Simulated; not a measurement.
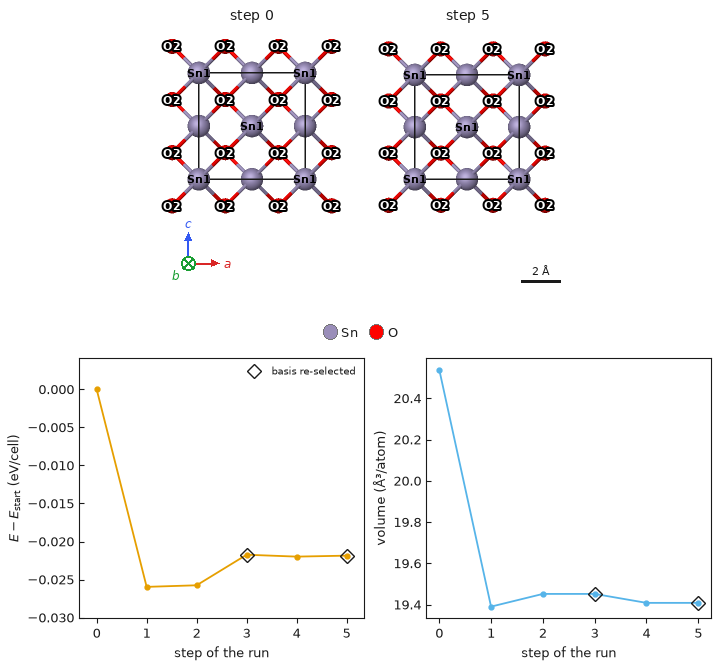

First and last geometry of a relaxation of crystalline SnO (built on the zincblende type), with the history of the run. Style: ball-and-stick. Shown: the conventional cell (4 times the calculation's cell), along the b axis. Lengths and directions refer to the drawn axes.

Computed with an electronic-structure code, DFT, PBEsol, plane waves, PAW. Settings: plane-wave cutoff 420 eV; k-point mesh 8 × 8 × 8; occupations fermi dirac; smearing width 0.02 eV; no spin polarisation; cell and atoms relaxed; force threshold 0.005 eV/Å.

> What do the curves and the structures tell?

It converged. The energy falls by 21.9 meV per cell of the calculation in 3 accepted moves (5 points after the start). All forces vanish by symmetry, so only the cell relaxes. Pressure: −3.11 GPa at the start and −0.01 GPa at the end. The SCF was repeated twice at an unchanged geometry on a basis and grid sized afresh for the cell, which shifted the energy by 4.0 meV per cell of the calculation at most. No atom moves by more than 0.005 Å relative to the cell. The volume changes by −5.5 %, with a = b = c 5.477 → 5.375 Å (−1.9 %). Near-neighbour distances that change, for instance: Sn1–O2 2.372 → 2.327 Å. The space group stays F-43m (No. 216).

Cost: the PBEsol relaxation behind this (2 atoms in its input) took 11 s of wall time on 2 threads of Arm Neoverse N1, with a peak memory of 0.33 GiB. The command was `dft run input.yaml --threads 2 --pin off --max-ram 2211MiB --backend cpu --events-out ev --progress --plain --runs-dir out`. The host was shared, so the time is rough. The program was a development build.
